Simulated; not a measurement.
**Geometry relaxation of Na₃P**

Na₃P (Fm-3m, 4 atoms in the cell), computed with DFT PBE, scalar-relativistic, plane waves, PAW, no spin polarisation.

The structure was built on a prototype by a generator; it need not be a known phase. Figures and captions count atoms from 1; the log counts them from 0 in places.

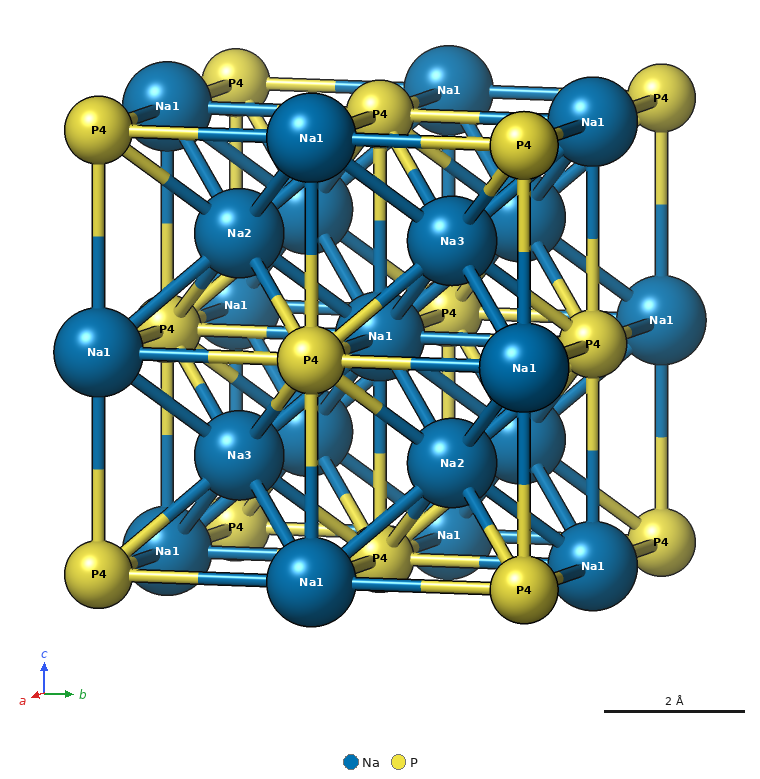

Fig. 1: The structure as given in the input (ball-and-stick view of the cell 4 times as large as that of the calculation, set on its symmetry axes, seen slightly off an axis; atoms are numbered from 1 in the order of the input). Near neighbours in the crystal (not all of them lie inside the picture): Na has 8 Na at 2.78 Å and 6 P at 3.21 Å; Na has 4 Na at 2.78 Å and 4 P at 2.78 Å; P has 14 Na at 2.78 to 3.21 Å.

**The input**
```yaml
crystal:
  lattice:
    - [0.0, 3.2082249231, 3.2082249231]
    - [3.2082249231, 0.0, 3.2082249231]
    - [3.2082249231, 3.2082249231, 0.0]
  atoms:
    - { symbol: Na, position: [0.5, 0.5, 0.5] }
    - { symbol: Na, position: [0.25, 0.25, 0.25] }
    - { symbol: Na, position: [0.75, 0.75, 0.75] }
    - { symbol: P, position: [0.0, 0.0, 0.0] }
basis:
  ecutwfc: 420
kpoints:
  mp_grid: { grid: [8, 8, 8] }
hamiltonian:
  xc: pbe
scf:
  occupations: { method: fixed }
output:
  forces: true
  stress: true
  eigenvalues: true
  write_density: true
  write_potential: true
  elf: true
  volumetric_format: npy
relax:
  adjacent_minimum: "off"
  f_tol: 0.002
  max_steps: 60
  cell: { stress_tol: 0.02, p_target: 12.0 }
```

Hardware: 2 threads of Intel Xeon (Granite Rapids), 32 GiB of memory available, shared host.

Launched with:
```bash
dft run input.yaml --threads 2 --pin off --max-ram 5120MiB --backend cpu --events-out ev --progress --plain --runs-dir out
```

**The program's output**
```
Engine: dft, x86_64-unknown-linux-gnu
Pseudopotentials: kind: paw
Pseudopotential: Na, paw, valence charge 9, recommended cutoff 420 eV (normal), Na.paw
Pseudopotential: P, paw, valence charge 5, recommended cutoff 420 eV (normal), P.paw
Functional definition: PBE
  parameter kappa = 0.804
  parameter beta = 0.06672455060314922
  exchange = pbe_x(kappa = kappa, mu = beta*pi^2/3)
  correlation = pbe_c(beta = beta)
Crystal: 4 atoms, lattice volume = 66.043 Å³
Basis set: ecut = 420 eV, 1243 PW (Γ), exchange–correlation on 64×64×64 points (8 copies of the dense FFT grid, shifted against one another)
Bands: 20, of which v1, the nominal top of the filled ones, is band 16 counted from 1 (15 counted from 0)
Symmetry: 48 space group operations
Space group: Fm-3m (ITA 225), of the structure as read, at distance tolerance 4.0e-5 Å
k-points: 29 of 512
Non-local potential: Na, projectors of the file, l = 0: 3, l = 1: 2, l = 2: 1
Non-local potential: P, projectors of the file, l = 0: 2, l = 1: 2, l = 2: 2
PAW form: soft (Blöchl's): semilocal exchange-correlation on the pseudo side does not see the compensation charge
PAW one-centre angular grid: Na, 110 points (default); XC on 64 Gauss nodes
PAW one-centre angular grid: P, 110 points (default); XC on 64 Gauss nodes
Initial density: superposition of atomic densities (neutral atoms: chi_scale 0, normalization atom), corrected by the library's trained network
Initial wavefunctions: pseudopotential atomic-orbital guess
Functional: x = pbe(κ = 0.804, μ = 0.2195149727645171), c = pbe(β = 0.06672455060314922)
SCF iter   1: F=—  HF=-5215.549769 eV  |F-HF|=—  |Δ(HF+E_count)|=         —  Δρ=1.24e-3  dr2=1.65e-3  ethr=1.77e-3  ⟨swp⟩=5.0  Hψ=2333  notcnv=0  defer=54
preconditioner: auto → none  [insulator: Δε(μ)=1.701 eV  Ē_g=8.042 eV  n_scr=14 (ndim 8)  ℏωp=12.9 eV  f_vac=0.000  ε∞_Penn≈3.6]
SCF iter   2: F=—  HF=-5215.547754 eV  |F-HF|=—  |Δ(HF+E_count)|=   2.02e-3  Δρ=6.10e-4  dr2=3.39e-4  ethr=5.16e-6  ⟨swp⟩=3.4  Hψ=1408  notcnv=0  defer=54
SCF iter   3: F=—  HF=-5215.547728 eV  |F-HF|=—  |Δ(HF+E_count)|=   2.56e-5  Δρ=2.39e-4  dr2=2.98e-5  ethr=1.06e-6  ⟨swp⟩=2.0  Hψ=738  notcnv=0  defer=53
SCF iter   4: F=—  HF=-5215.547667 eV  |F-HF|=—  |Δ(HF+E_count)|=   6.13e-5  Δρ=9.71e-5  dr2=6.26e-6  ethr=9.31e-8  ⟨swp⟩=2.0  Hψ=667  notcnv=0  defer=51
SCF iter   5: F=—  HF=-5215.547669 eV  |F-HF|=—  |Δ(HF+E_count)|=   2.57e-6  Δρ=2.07e-5  dr2=1.78e-7  ethr=1.96e-8  ⟨swp⟩=2.0  Hψ=875  notcnv=0  defer=51
SCF iter   6: F=-5215.547670 eV  HF=-5215.547670 eV  |F-HF|=5.87e-9  |Δ(HF+E_count)|=   2.48e-7  Δρ=2.92e-6  dr2=3.60e-9  ethr=3.13e-10  ⟨swp⟩=12.9  Hψ=4287  notcnv=0
SCF 1 converged in 6 iterations: F = -5215.547670 eV  dr2 = 3.60e-9
  greatest PAW one-centre occupation: 0.999 electrons in one spin orbital (limit 2), on the Na atom at site 2 (counted from 0), in its partial waves of l = 0
relax step   1: F+E_penalty+E_count = -5215.54766959 eV  Δ(F+E_penalty+E_count) = +0.000e0 eV  max|allowed force component| = 1.850e-17 eV/Å  Δτ_max = 0.0000 Å  P = +12.002 GPa  Ω = 66.043 Å³  (6 SCF iters, dr2 threshold 1.00e-7 eV, accepted)
Initial density: handed on by an earlier stage of this run
Initial wavefunctions: pseudopotential atomic-orbital guess (no wavefunctions were taken with the density)
iter 1 solved again at ethr=1.08e-7 eV; its pass at ethr=3.10e-3 eV (dr2=3.46e-5 eV) is discarded
SCF iter   1: F=—  HF=-5215.547744 eV  |F-HF|=—  |Δ(HF+E_count)|=         —  Δρ=3.46e-6  dr2=3.98e-9  ethr=1.08e-7  ⟨swp⟩=3.8  Hψ=4077  notcnv=0  defer=56
eigensolver tolerance schedule: the retry pair's looser diagonalisation over-reported the residual by 8690.36 of it (diagonalisation noise at 0.43 of the residual, at the tolerance the schedule requests for it); recorded, not acted on — ethr = c·dr2/N_el stays at c = 1.0e-1
preconditioner: auto → none  [insulator: Δε(μ)=1.683 eV  Ē_g=8.029 eV  n_scr=14 (ndim 8)  ℏωp=12.9 eV  f_vac=0.000  ε∞_Penn≈3.6]
SCF iter   2: F=—  HF=-5215.547670 eV  |F-HF|=—  |Δ(HF+E_count)|=   7.43e-5  Δρ=1.72e-6  dr2=9.32e-10  ethr=1.24e-11  ⟨swp⟩=3.1  Hψ=1207  notcnv=0  defer=51
SCF iter   3: F=—  HF=-5215.547670 eV  |F-HF|=—  |Δ(HF+E_count)|=   2.56e-9  Δρ=4.50e-7  dr2=4.57e-11  ethr=2.91e-12  ⟨swp⟩=2.0  Hψ=957  notcnv=0  defer=51
SCF iter   4: F=—  HF=-5215.547670 eV  |F-HF|=—  |Δ(HF+E_count)|=  1.75e-10  Δρ=1.15e-7  dr2=7.47e-12  ethr=1.00e-12  ⟨swp⟩=10.6  Hψ=3328  notcnv=0
SCF iter   5: F=-5215.547670 eV  HF=-5215.547670 eV  |F-HF|=0.00e0  |Δ(HF+E_count)|=  9.09e-12  Δρ=4.58e-8  dr2=7.49e-13  ethr=1.00e-12  ⟨swp⟩=5.3  Hψ=2209  notcnv=0
SCF 2 converged in 5 iterations: F = -5215.547670 eV  dr2 = 7.49e-13
relax step   2: F+E_penalty+E_count = -5215.54766959 eV  Δ(F+E_penalty+E_count) = -8.586e-10 eV  max|allowed force component| = 1.735e-17 eV/Å  Δτ_max = 0.0000 Å  P = +12.002 GPa  Ω = 66.043 Å³  stress off target by 1.76e-3 GPa  SCF on the basis re-selected at this cell (its energy is not comparable with the rows above)  (5 SCF iters)
```

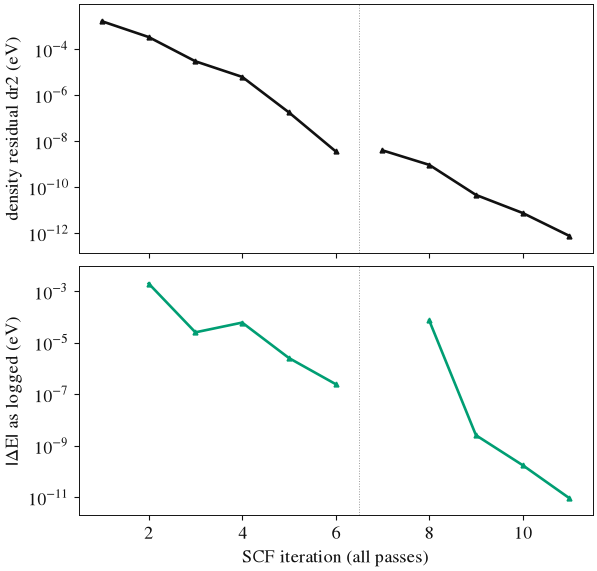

Fig. 2: Convergence of the self-consistent field: density residual dr2 and size of the energy change against the SCF iteration. The dotted lines part the SCF passes of the relaxation: geometry steps, rejected trials and re-solves on a re-selected basis. The passes take 6 and 5 iterations.

```
basis re-selected at this cell: Δ(F+E_penalty+E_count) = -8.586e-10 eV, ΔP = -0.000 GPa vs the last step (what re-selecting the basis moved, of the pressure what is left beyond the Pulay correction that the steps carried, after the strain that the cell walked since its last selection, with what the two solves' SCF thresholds leave and, on support functions, any second-order correction that the steps lacked; it is no measure of the basis error at this ecutwfc). This SCF's stress stands 1.76e-3 GPa from its target on what of the cell is left free (relax.cell.stress_tol is 2.00e-2 GPa) and its largest allowed force component is 1.73e-17 eV/Å (relax.f_tol is 2.00e-3 eV/Å): within both
SCF converged after 5 iterations
Free energy (F): -5215.547670 eV
Harris-Foulkes:  -5215.547670 eV  (|F-HF|=0.00e0)
Internal energy: -5215.547670 eV  (E = F + TS)
E sigma→0 (E₀):  -5215.547670 eV
Fermi energy:    6.022850 eV
--- Per-component energies (eV) ---
  E_band       = -569.338192
  E_kinetic    = 438.027761
  E_local      = -3660.889137  (includes V_loc(G=0)·N_el)
  E_nonlocal   = 381.262837
  E_hartree    = 1306.951184
  E_xc         = -181.970249
  E_vxc        = -215.783329  (∫ρ·V_xc dr)
  E_paw        = -1358.511421  (= ΣΔE_a)
  E_vpaw       = -125.858604  (= ΣTr[D̂ρ^β])
  E_aug_tail   = -0.000087  (compensation charges beyond the density's cutoff)
  E_ewald      = -2140.418557
  E_smearing   = -0.000000  (= −TS)
  E_closure    = 0.000000  (closes the sum)
  Σ components = -5215.547670   (vs F -5215.547670, Δ=0.00e0)
--- Forces (eV/Å), atoms counted from 1 ---
  atom   1  Na     0.00000000    -0.00000000     0.00000000
  atom   2  Na     0.00000000    -0.00000000    -0.00000000
  atom   3  Na    -0.00000000     0.00000000    -0.00000000
  atom   4  P      0.00000000     0.00000000    -0.00000000
  max |Σ_I F_I| component: 1.16e-17 eV/Å
--- Stress (GPa, compression-positive) ---
       12.001764       0.000000       0.000000
        0.000000      12.001764       0.000000
       -0.000000      -0.000000      12.001764
  P = ⅓ Tr σ = 12.0018 GPa (120.018 kbar)
--- Band table (eV; the first three rows and the last of 29) ---
  k-point 0: bands = ["-46.5748", "-45.3616", "-45.3465", "-18.5110", "-18.5110", "-18.5110", "-17.3350", "-17.3350", "-17.3350", "-17.2552", "-17.2552", "-17.2552", "-3.0201", "6.0228", "6.0228", "6.0228", "7.8757", "11.3994", "11.3994", "11.3994"]
  k-point 1: bands = ["-46.5747", "-45.3611", "-45.3471", "-18.5120", "-18.5118", "-18.5118", "-17.3318", "-17.3318", "-17.3308", "-17.2617", "-17.2580", "-17.2580", "-2.9305", "5.2892", "5.9750", "5.9750", "8.5558", "11.4125", "11.5313", "11.5313"]
  k-point 2: bands = ["-46.5744", "-45.3596", "-45.3489", "-18.5142", "-18.5137", "-18.5137", "-17.3230", "-17.3230", "-17.3206", "-17.2771", "-17.2658", "-17.2658", "-2.6967", "4.2100", "5.8683", "5.8683", "9.2269", "11.2370", "11.2370", "11.7889"]
  k-point 28: bands = ["-46.5736", "-45.3546", "-45.3546", "-18.5246", "-18.5158", "-18.5158", "-17.3575", "-17.3415", "-17.2919", "-17.2919", "-17.2492", "-17.2487", "-2.1038", "4.1512", "4.1512", "4.6955", "9.3398", "11.2848", "11.8970", "11.8970"]
--- Relaxed structure (1 steps of the walk, 1 accepted, 1 SCFs on fresh bases) ---
  F+E_penalty+E_count = -5215.54766959 eV   max|allowed force component| = 1.735e-17 eV/Å   (the final SCF, on the basis selected at the relaxed cell)
  cell:  # Å, volume = 66.0426 Å³
    - [0.0, 3.2082249231, 3.2082249231]
    - [3.2082249231, 0.0, 3.2082249231]
    - [3.2082249231, 3.2082249231, 0.0]
  atoms:
    - { symbol: Na, position: [0.5, 0.5, 0.5] }
    - { symbol: Na, position: [0.25, 0.25, 0.25] }
    - { symbol: Na, position: [0.7500000000000001, 0.7500000000000001, 0.7500000000000001] }
    - { symbol: P, position: [0.0, 0.0, 0.0] }
```

**Trajectory as extended XYZ (Å, eV, eV/Å), 2 frames, from step=1 to step=2**
```
4
Lattice="0.0000 3.2082 3.2082 3.2082 0.0000 3.2082 3.2082 3.2082 0.0000" Properties=species:S:1:pos:R:3:forces:R:3 step=1 energy=-5215.54767 pressure_GPa=12.00
Na    3.2082    3.2082    3.2082    0.0000   0.0000   0.0000
Na    1.6041    1.6041    1.6041    0.0000   0.0000   0.0000
Na    4.8123    4.8123    4.8123    0.0000   0.0000   0.0000
P     0.0000    0.0000    0.0000    0.0000   0.0000   0.0000
4
Lattice="0.0000 3.2082 3.2082 3.2082 0.0000 3.2082 3.2082 3.2082 0.0000" Properties=species:S:1:pos:R:3:forces:R:3 step=2 energy=-5215.54767 pressure_GPa=12.00
Na    3.2082    3.2082    3.2082    0.0000   0.0000   0.0000
Na    1.6041    1.6041    1.6041    0.0000   0.0000   0.0000
Na    4.8123    4.8123    4.8123    0.0000   0.0000   0.0000
P     0.0000    0.0000    0.0000    0.0000   0.0000   0.0000
```

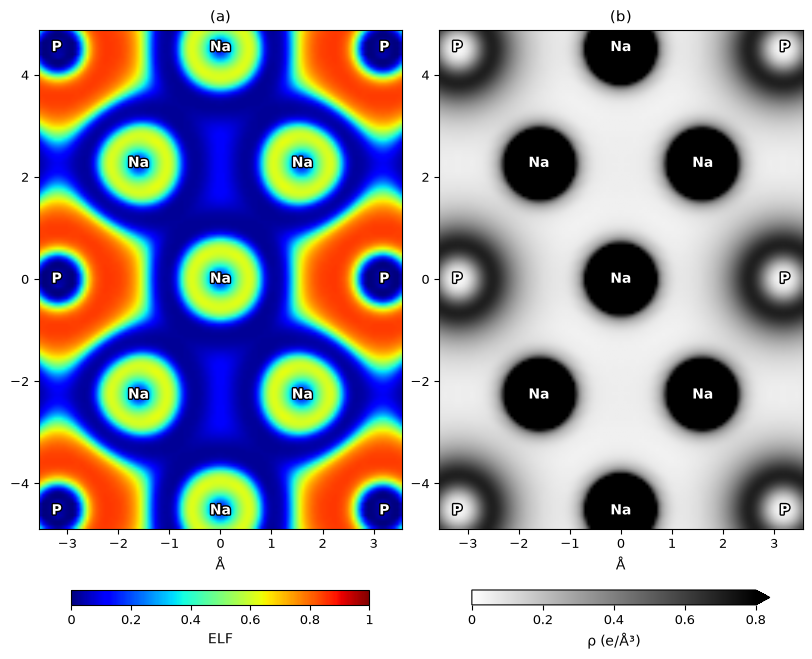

Fig. 3: (a) ELF; (b) valence charge density (pseudo) on the (101) plane of the conventional cell. Atoms in the plane: Na and P. Na–P (2.78 Å): ρ is about 0.2 e/Å³ halfway; the ELF is about 0.60 at the midpoint, which marks two separate closed shells. Na–Na (2.78 Å): the density is about 0.04 e/Å³ at the midpoint; the ELF is about 0 at the midpoint. Na–P (3.21 Å): the density is about 0.13 e/Å³ at the midpoint, with its minimum of 0.08 e/Å³ about 1.2 Å from Na; the ELF is about 0.65 at the midpoint (two separate closed shells). Away from the nuclei the density in this plane falls to 0.04 e/Å³ at its lowest. The strong features right at Na lie inside the PAW spheres (semicore, d or f shells) and say nothing about bonding. The fields are those of the smooth PAW valence density.

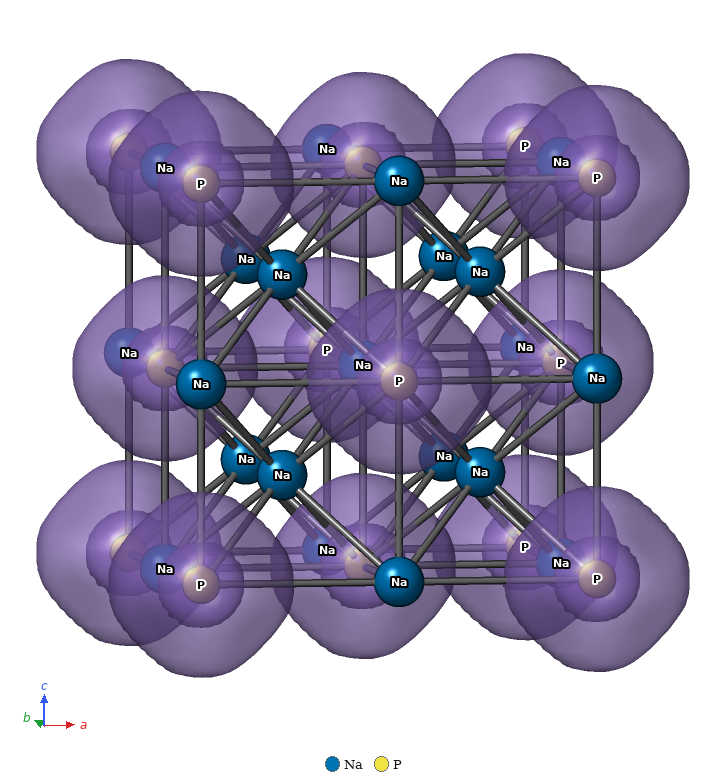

Fig. 4: Isosurface of the ELF at 0.75 (purple), seen at an oblique angle. Only the valence region is drawn (cores and ρ < 0.01 e/Å³ removed). Sticks mark near contacts. The outline is the cell set on symmetry axes. Values along the shortest contacts: Na–Na (2.78 Å): the ELF is about 0 at the midpoint.

**Summary**

```tsv
quantity	value
outcome	converged
space group (tolerance 0.01 Å)	Fm-3m (225)
electrons treated	32
free energy	−5215.5477 eV
Fermi energy	6.023 eV
gap on the k-point mesh	1.68 eV
pressure	12.00 GPa
final volume	66.04 Å³
largest force (length of the vector) at the end	under 0.001 eV/Å
final cell	a = 4.537 Å, b = 4.537 Å, c = 4.537 Å, α = 60.00°, β = 60.00°, γ = 60.00°
wall time	2.5 s (CPU time 3.8 s)
peak memory	0.4 GiB
```

**Notes**

The cell was relaxed to the target pressure of the input; what is minimised is then the enthalpy E + pV.
